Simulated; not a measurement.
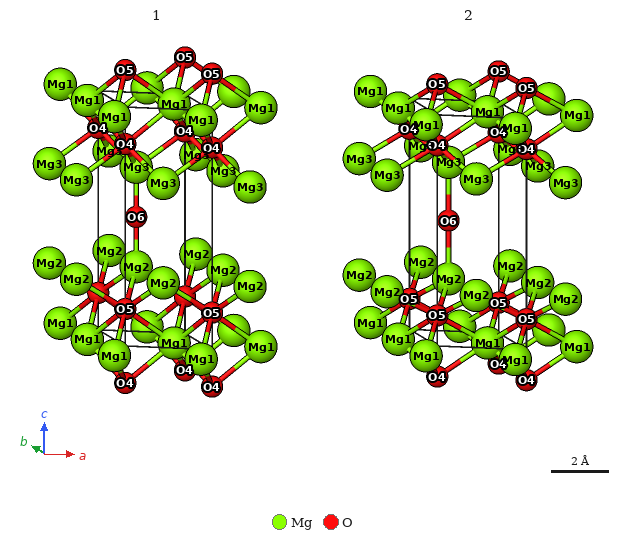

Two geometries of solid MgO (a generated structure, set up in P-6m2) (coarse preliminary run), drawn at one scale. One is the start of a relaxation, the other its converged end. A ball-and-stick model of the cell of the calculation, seen slightly off an axis.

These are results of DFT PBE, scalar-relativistic, plane waves, PAW, not measurements. (plane-wave cutoff 420 eV; k-point mesh 6 × 6 × 2; occupations gaussian; smearing width 0.1 eV; collinear spin; cell and atoms relaxed; force threshold 0.04 eV/Å; at most 70 steps)

Which geometry has the lower energy?

Structure 1 is the relaxed one. The largest moves relative to the cell, 0.38 Å, are those of Mg2 and Mg3. Mg3 goes along −c. By element the largest moves are Mg 0.38 Å, O 0.19 Å. Cell: a = b 3.207 → 3.120 Å (−2.7 %), c 8.274 → 8.553 Å (+3.4 %). Volume −2.2 %. Some distances before and after: Mg1–Mg2 2.764 → 3.078 Å, Mg2–O6 2.086 → 1.780 Å, Mg1–O4 2.150 → 2.236 Å, Mg2–O5 2.086 → 2.149 Å. Bond angles that change, for instance: O4–Mg1–O5 61.1° → 72.6°, O4–Mg1–O4 96.5° → 88.5°, Mg1–O4–Mg1 96.5° → 88.5°. The space group stays P-6m2 (No. 187). Over 5 accepted moves (6 points after the start) the energy falls by 415 meV per atom. Largest force component: 4.5 eV/Å at the start, 0.04 eV/Å at the end. Pressure: 4.46 GPa at the start and −0.02 GPa at the end. At 1 point the geometry stayed and the basis and grid were re-selected for the new cell (energy shift of 0.1 meV per atom at most each time). The program noted that the starting moments weren't kept. The run may lie on a higher electronic state than the lowest, so the end point isn't shown to be the ground-state structure.

Limits of the set-up: the k-point mesh may be coarse for a cell with partly filled bands.

Time and hardware: the PBE cell relaxation behind this (6 atoms in its input) took 51 s of wall time on one thread of Arm Neoverse V2, with a peak memory of 0.32 GiB. Command: `dft run input.yaml --threads 1 --pin off --max-ram 2560MiB --backend cpu --events-out ev --progress --plain --runs-dir out`. The host was shared, so the time is rough. The program was a development build.
